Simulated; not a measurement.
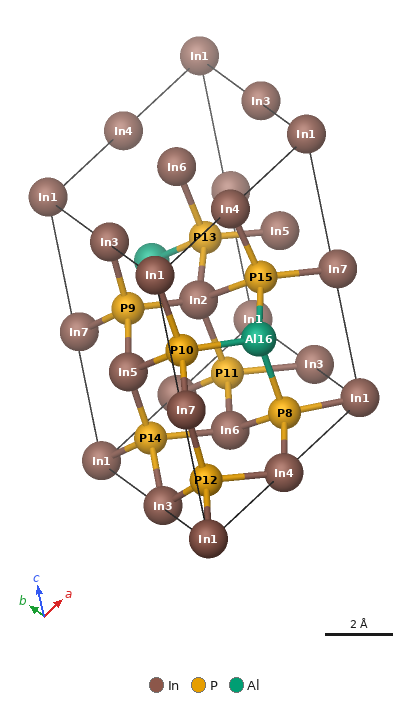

Fig. 1: The input geometry of run A (ball-and-stick view of the cell of the calculation, set on other vectors, seen slightly off an axis; atoms are numbered from 1 in the order of the input).

## What a change does: single-point calculation on In7AlP8

System: In7AlP8 (P1, 16 atoms in the cell).
Method of run A: DFT, PBEsol, PAW, plane waves.

The structure was built on a prototype by a generator; it need not be a known phase. Text and figures count atoms from 1; the logs count them from 0 in places.

The input, run A:
```yaml
crystal:
  lattice:
    - [0.000000, 5.829049, 5.829049]
    - [5.829049, 0.000000, 5.829049]
    - [5.829049, 5.829049, 0.000000]
  atoms:
    - { symbol: In, position: [0.990285, 0.997795, 0.015722] }
    - { symbol: In, position: [0.519145, 0.495840, 0.507487] }
    - { symbol: In, position: [0.466704, 0.524293, 0.986803] }
    - { symbol: In, position: [0.006018, 0.502529, 0.993794] }
    - { symbol: In, position: [0.499369, 0.006017, 0.497671] }
    - { symbol: In, position: [0.495242, 0.999382, 0.011080] }
    - { symbol: In, position: [0.988677, 0.500391, 0.493833] }
    - { symbol: P, position: [0.131207, 0.125054, 0.111856] }
    - { symbol: P, position: [0.611994, 0.627837, 0.637370] }
    - { symbol: P, position: [0.116401, 0.134451, 0.624429] }
    - { symbol: P, position: [0.646020, 0.618272, 0.116057] }
    - { symbol: P, position: [0.140265, 0.609395, 0.124953] }
    - { symbol: P, position: [0.622834, 0.111734, 0.627870] }
    - { symbol: P, position: [0.632155, 0.109825, 0.145118] }
    - { symbol: P, position: [0.105773, 0.624081, 0.629035] }
    - { symbol: Al, position: [0.998722, 0.997097, 0.499641] }
kpoints:
  mp_grid: { grid: [2, 2, 2], shift: [0.5, 0.5, 0.5] }
hamiltonian:
  xc: pbesol
scf:
  occupations: { method: fermi_dirac, width: 0.01 }
output:
  forces: true
  eigenvalues: true
  stress: true
  populations: true
```

Command:
```bash
dft run in.yaml --threads 8 --pin off --max-ram 13300MiB --runs-dir r --events-out ev --progress --plain
```

Hardware: 8 threads of AMD EPYC, 14 GiB of memory available, shared host.

Output, shortened to warnings, some set-up lines, iterations and results (run A):
```
Basis set: ecut = 420 eV, 7799 PW (Γ), exchange–correlation on 120×120×120 points (8 copies of the dense FFT grid, shifted against one another)
Symmetry: 1 space group operations
k-points: 4 of 8 (time reversal used)
Initial density: superposition of atomic densities (neutral atoms: chi_scale 0, normalization atom), corrected by the library's trained network
[...]
SCF iter   1: F=—  HF=-45124.612518 eV  |F-HF|=—  |Δ(HF+E_count)|=         —  Δρ=5.52e-3  dr2=1.86e-1  ethr=1.77e-3  ⟨swp⟩=8.8  Hψ=1484  notcnv=0  defer=6
SCF iter   2: F=—  HF=-45124.564945 eV  |F-HF|=—  |Δ(HF+E_count)|=   4.76e-2  Δρ=2.40e-3  dr2=3.54e-2  ethr=1.39e-4  ⟨swp⟩=2.8  Hψ=496  notcnv=0  defer=38
SCF iter   3: F=—  HF=-45124.556774 eV  |F-HF|=—  |Δ(HF+E_count)|=   8.17e-3  Δρ=4.96e-4  dr2=1.41e-3  ethr=2.64e-5  ⟨swp⟩=3.0  Hψ=462  notcnv=0  defer=38
SCF iter   4: F=—  HF=-45124.557304 eV  |F-HF|=—  |Δ(HF+E_count)|=   5.30e-4  Δρ=1.56e-4  dr2=1.94e-4  ethr=1.05e-6  ⟨swp⟩=2.0  Hψ=445  notcnv=0  defer=38
SCF iter   5: F=—  HF=-45124.557387 eV  |F-HF|=—  |Δ(HF+E_count)|=   8.26e-5  Δρ=4.18e-5  dr2=9.75e-6  ethr=1.45e-7  ⟨swp⟩=3.0  Hψ=594  notcnv=0  defer=38
SCF iter   6: F=—  HF=-45124.557320 eV  |F-HF|=—  |Δ(HF+E_count)|=   6.62e-5  Δρ=1.18e-5  dr2=9.97e-7  ethr=7.27e-9  ⟨swp⟩=3.0  Hψ=530  notcnv=0  defer=38
SCF iter   7: F=-45124.557321 eV  HF=-45124.557321 eV  |F-HF|=1.53e-8  |Δ(HF+E_count)|=   2.96e-7  Δρ=3.35e-6  dr2=6.86e-8  ethr=7.46e-11  ⟨swp⟩=13.0  Hψ=1836  notcnv=0
SCF 1 converged in 7 iterations: F = -45124.557321 eV  dr2 = 6.86e-8
SCF converged after 7 iterations
Free energy (F): -45124.557321 eV
Harris-Foulkes:  -45124.557321 eV  (|F-HF|=1.53e-8)
Internal energy: -45124.557321 eV  (E = F + TS)
E sigma→0 (E₀):  -45124.557321 eV
Fermi energy:    7.295795 eV
--- Per-component energies (eV) ---
  E_band       = -399.224154
  E_kinetic    = 2290.080877
  E_local      = -10429.808772  (includes V_loc(G=0)·N_el)
  E_nonlocal   = 2864.263537
  E_hartree    = 4140.363064
  E_xc         = -2020.208111
  E_vxc        = -1212.274934  (∫ρ·V_xc dr)
  E_paw        = -33481.136747  (= ΣΔE_a)
  E_vpaw       = -2192.217282  (= ΣTr[D̂ρ^β])
  E_aug_tail   = 0.000199  (compensation charges beyond the density's cutoff)
  E_ewald      = -8490.150593
  E_core_change = 2.039225  (= ΣΔE_core)
  E_smearing   = -0.000000  (= −TS)
  E_closure    = -0.000000  (closes the sum)
  Σ components = -45124.557321   (vs F -45124.557321, Δ=0.00e0)
--- Forces (eV/Å), atoms counted from 1 ---
  atom   1  In    -1.15485193    -0.04756029     0.45664652
  atom   2  In    -0.94467410    -1.62413711    -1.15555718
  atom   3  In    -1.40416635     4.16852362     1.71642725
  atom   4  In    -0.33207381     0.21808311    -0.05180382
  atom   5  In     0.56187272    -0.09521162    -1.16928460
  atom   6  In    -0.68506261     0.65858192     0.38091874
  atom   7  In     0.52242422     0.42333718     0.09806778
  atom   8  P      1.36078797     0.92319181    -0.78821262
  atom   9  P     -0.42764742    -0.25706604     1.35656926
  atom  10  P     -0.98960419     0.01002473    -1.28906554
  atom  11  P      0.87950510    -0.76445617    -1.34606108
  atom  12  P      2.49970922    -2.37628469    -1.98612653
  atom  13  P      0.46123142     1.13702962     1.44446695
  atom  14  P     -0.07700319    -2.15658216     0.51986455
  atom  15  P     -0.25697243    -0.18839461     1.85595849
  atom  16  Al    -0.01346980    -0.02909697    -0.04279693
  max |Σ_I F_I| component: 1.77e-5 eV/Å
--- Stress (GPa, compression-positive) ---
        1.988830      -0.331395      -2.498437
       -0.331396       1.078148       0.960357
       -2.498437       0.960357       1.959382
  P = ⅓ Tr σ = 1.6755 GPa (16.755 kbar)
--- Löwdin populations: 16 sites ---
  site symbol       q [e]
     0     In     12.7100
     1     In     12.7397
     2     In     12.6901
     3     In     12.7333
     4     In     12.7216
     5     In     12.7425
     6     In     12.7077
     7      P      5.2429
     8      P      5.2137
     9      P      5.2526
    10      P      5.2400
    11      P      5.2177
    12      P      5.2472
    13      P      5.2401
    14      P      5.2642
    15     Al      2.6518
  spilling = 0.002872 (of n_electrons = 134.000000)
```

For run B the input was changed thus:
```diff
-  occupations: { method: fermi_dirac, width: 0.01 }
+  occupations: { method: fermi_dirac, width: 0.1 }
+  max_iter: 70
+  n_extra_bands: 4
-  populations: true
```

What does this change do to the results?

The free energy of run B is 0.01 meV per atom lower, which comes mainly from the change of smearing; a solver setting shouldn't move a converged energy. The number of SCF iterations is the same.

Output, shortened to warnings, some set-up lines, iterations and results (run B):
```
Basis set: ecut = 420 eV, 7799 PW (Γ), exchange–correlation on 120×120×120 points (8 copies of the dense FFT grid, shifted against one another)
Symmetry: 1 space group operations
k-points: 4 of 8 (time reversal used)
Initial density: superposition of atomic densities (neutral atoms: chi_scale 0, normalization atom), corrected by the library's trained network
[...]
SCF iter   1: F=—  HF=-45124.612722 eV  |F-HF|=—  |Δ(HF+E_count)|=         —  Δρ=5.56e-3  dr2=1.90e-1  ethr=1.77e-3  ⟨swp⟩=7.8  Hψ=1270  notcnv=0
SCF iter   2: F=—  HF=-45124.565577 eV  |F-HF|=—  |Δ(HF+E_count)|=   4.71e-2  Δρ=2.44e-3  dr2=3.73e-2  ethr=1.41e-4  ⟨swp⟩=2.0  Hψ=443  notcnv=0
SCF iter   3: F=—  HF=-45124.556830 eV  |F-HF|=—  |Δ(HF+E_count)|=   8.75e-3  Δρ=5.11e-4  dr2=1.55e-3  ethr=2.79e-5  ⟨swp⟩=2.2  Hψ=473  notcnv=0
SCF iter   4: F=—  HF=-45124.557389 eV  |F-HF|=—  |Δ(HF+E_count)|=   5.58e-4  Δρ=1.55e-4  dr2=1.77e-4  ethr=1.16e-6  ⟨swp⟩=2.0  Hψ=405  notcnv=0
SCF iter   5: F=—  HF=-45124.557467 eV  |F-HF|=—  |Δ(HF+E_count)|=   7.81e-5  Δρ=4.37e-5  dr2=9.64e-6  ethr=1.32e-7  ⟨swp⟩=2.8  Hψ=528  notcnv=0
SCF iter   6: F=—  HF=-45124.557421 eV  |F-HF|=—  |Δ(HF+E_count)|=   4.58e-5  Δρ=1.09e-5  dr2=8.33e-7  ethr=7.19e-9  ⟨swp⟩=4.0  Hψ=720  notcnv=0
SCF iter   7: F=-45124.557421 eV  HF=-45124.557421 eV  |F-HF|=7.92e-9  |Δ(HF+E_count)|=   4.08e-7  Δρ=3.32e-6  dr2=6.90e-8  ethr=7.46e-11  ⟨swp⟩=10.0  Hψ=1433  notcnv=0
SCF 1 converged in 7 iterations: F = -45124.557421 eV  dr2 = 6.90e-8
SCF converged after 7 iterations
Free energy (F): -45124.557421 eV
Harris-Foulkes:  -45124.557421 eV  (|F-HF|=7.92e-9)
Internal energy: -45124.556569 eV  (E = F + TS)
E sigma→0 (E₀):  -45124.556995 eV
Entropy (-TS):   -0.000852 eV (-0.053 meV/atom)
Fermi energy:    7.312703 eV
--- Per-component energies (eV) ---
  E_band       = -399.222035
  E_kinetic    = 2290.080215
  E_local      = -10429.807466  (includes V_loc(G=0)·N_el)
  E_nonlocal   = 2864.263407
  E_hartree    = 4140.361854
  E_xc         = -2020.208380
  E_vxc        = -1212.275159  (∫ρ·V_xc dr)
  E_paw        = -33481.135032  (= ΣΔE_a)
  E_vpaw       = -2192.214099  (= ΣTr[D̂ρ^β])
  E_aug_tail   = 0.000199  (compensation charges beyond the density's cutoff)
  E_ewald      = -8490.150593
  E_core_change = 2.039225  (= ΣΔE_core)
  E_smearing   = -0.000852  (= −TS)
  E_closure    = 0.000000  (closes the sum)
  Σ components = -45124.557421   (vs F -45124.557421, Δ=0.00e0)
--- Forces (eV/Å), atoms counted from 1 ---
  atom   1  In    -1.15496344    -0.04758302     0.45647026
  atom   2  In    -0.94449307    -1.62395623    -1.15543554
  atom   3  In    -1.40429941     4.16819743     1.71614486
  atom   4  In    -0.33196010     0.21826490    -0.05169600
  atom   5  In     0.56172094    -0.09528854    -1.16941964
  atom   6  In    -0.68484724     0.65861455     0.38101045
  atom   7  In     0.52228929     0.42298426     0.09797148
  atom   8  P      1.36076876     0.92314883    -0.78821256
  atom   9  P     -0.42760120    -0.25696907     1.35671416
  atom  10  P     -0.98956848     0.01006466    -1.28900852
  atom  11  P      0.87935650    -0.76445805    -1.34605697
  atom  12  P      2.49977852    -2.37609687    -1.98603017
  atom  13  P      0.46115798     1.13699787     1.44442937
  atom  14  P     -0.07697403    -2.15650881     0.51989453
  atom  15  P     -0.25698133    -0.18842684     1.85585532
  atom  16  Al    -0.01338368    -0.02901548    -0.04264302
  max |Σ_I F_I| component: 3.04e-5 eV/Å
--- Stress (GPa, compression-positive) ---
        1.989634      -0.331542      -2.498872
       -0.331543       1.078579       0.960284
       -2.498873       0.960283       1.959997
  P = ⅓ Tr σ = 1.6761 GPa (16.761 kbar)
```

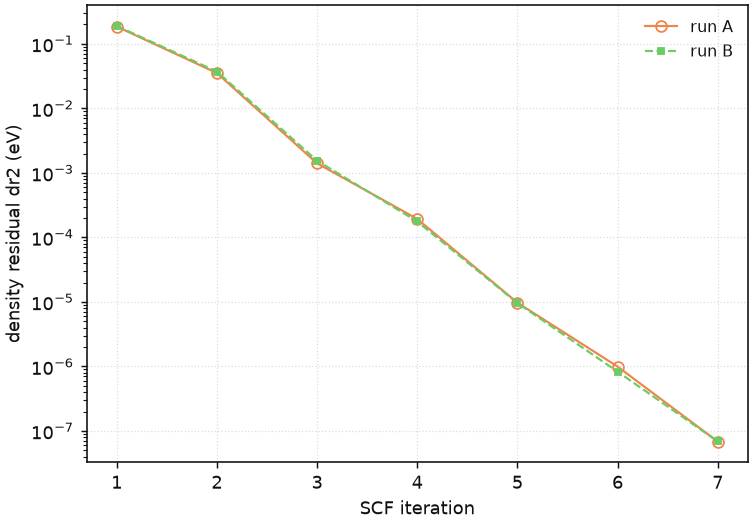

Fig. 2: Convergence of the two runs: density residual dr2 against the SCF iteration. Run A takes 7 iterations in all, and run B takes 7.

The two runs side by side:

| quantity | run A | run B |
| --- | --- | --- |
| outcome | converged | converged |
| free energy per atom (eV) | −2820.2848 | −2820.2848 |
| pressure (GPa) | 1.68 | 1.68 |
| largest force (eV/Å) | 4.722 | 4.721 |
| SCF iterations | 7 | 7 |
| irreducible k-points | 4 | 4 |
| plane waves at Γ | 7799 | 7799 |
| wall time (shared host) | 1.2 s | 0.9 s |
